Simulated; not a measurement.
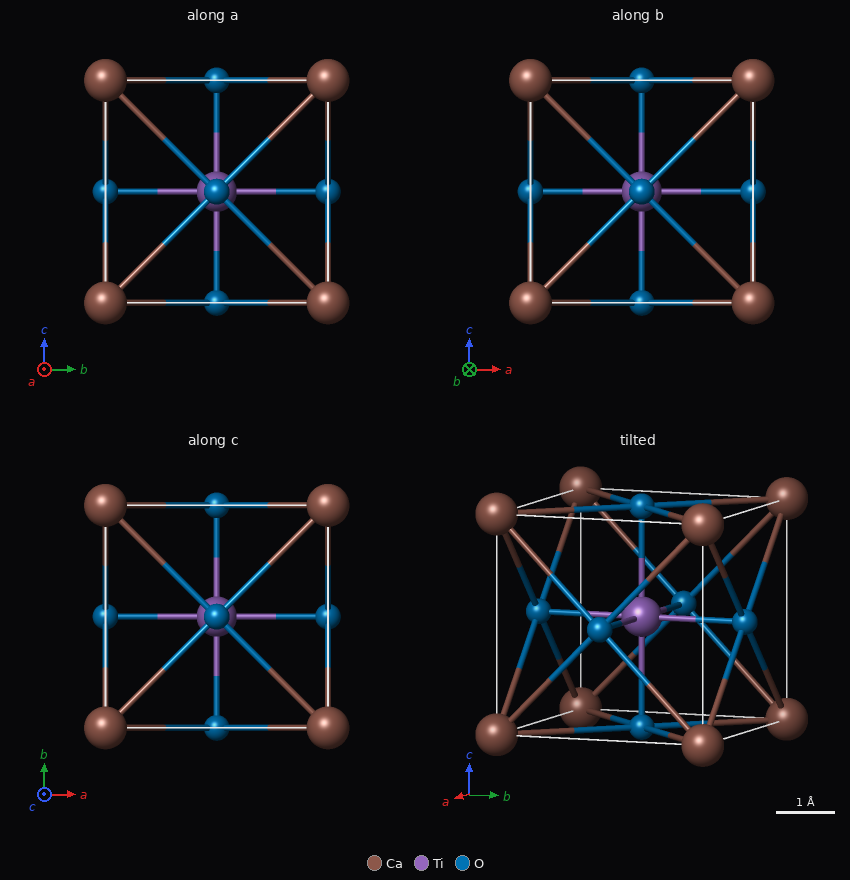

Structure drawing (ball-and-stick), viewed along the a axis, along the b axis, along the c axis and slightly off an axis. Lines trace the edges of the conventional unit cell.

Lattice parameters: a = 3.894 Å, b = 3.894 Å, c = 3.894 Å, α = 90.00°, β = 90.00°, γ = 90.00°.

Set out the cell and atoms as a table of Wyckoff sites.

Answer. Space group Pm-3m (No. 221).
```tsv
atom	site	x	y	z
Ca	1a	0.0000	0.0000	0.0000
Ti	1b	0.5000	0.5000	0.5000
O	3c	0.0000	0.5000	0.5000
```

The structure comes from a structure type filled with these elements by a generator (whether the compound takes this form wasn't checked). Earlier steps of the study, as a rule a relaxation of our own, may have changed the cell and positions, so they can lie some per cent off the listed ones. A calculation with the program used it as input.

The PBE+U single point behind this (30 atoms in its input) took 15 s of wall time on 8 threads of Arm Neoverse V1, with a peak memory of 2.7 GiB. The host was shared with other jobs. The program was a development build.
